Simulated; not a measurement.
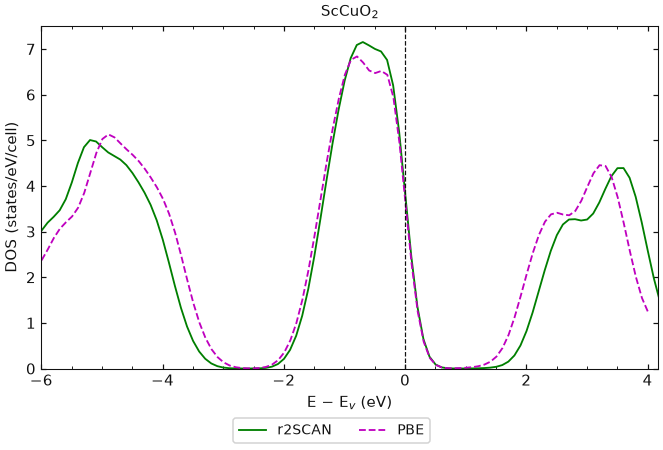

Total densities of states of ScCuO2, space group C2/m, 4 atoms in the primitive cell, relaxed with r2SCAN, then under −1.5 % uniaxial x strain (a = 5.25 Å, b = 5.25 Å, c = 5.26 Å, α = 35.08°, β = 35.08°, γ = 34.69°), by two methods on the same cell. The DOS curves are built from the levels of the k mesh with Gaussians 0.55 eV wide, which also blur the band edges; ripples of that width can come from the mesh. Each is counted from its own valence-band top.

### How do the methods compare?

r2SCAN gives a gap of 1.41 eV and PBE gives a gap of 0.96 eV.

Settings. r2SCAN: built-in PAW set, no spin polarisation, no spin-orbit coupling, 10×10×10 k mesh, 500 eV cutoff, fixed occupations. PBE: built-in PAW set, no spin polarisation, no spin-orbit coupling, 10×10×10 k mesh, 420 eV cutoff, Fermi-Dirac smearing of 0.02 eV.

Gaps are the smallest over all k points computed. The cell is at 7 GPa in PBE and 3 GPa in r2SCAN. LDA, GGA and most meta-GGA functionals understate gaps. The cell was built by a generator and needn't be a form met in nature. r2SCAN: the PAW data sets were made with another functional.

Wall-clock times with 4 atoms in the input: PBE single point, 20 s; r2SCAN single point, 39 s. They ran on 2 threads of Arm Neoverse N1. Launch command: `dft run input.yaml --threads 2 --pin off --max-ram 2211MiB --backend cpu --events-out ev --progress --plain --runs-dir out`. This isn't a like-for-like benchmark. The hosts were shared, and the program was a development build.
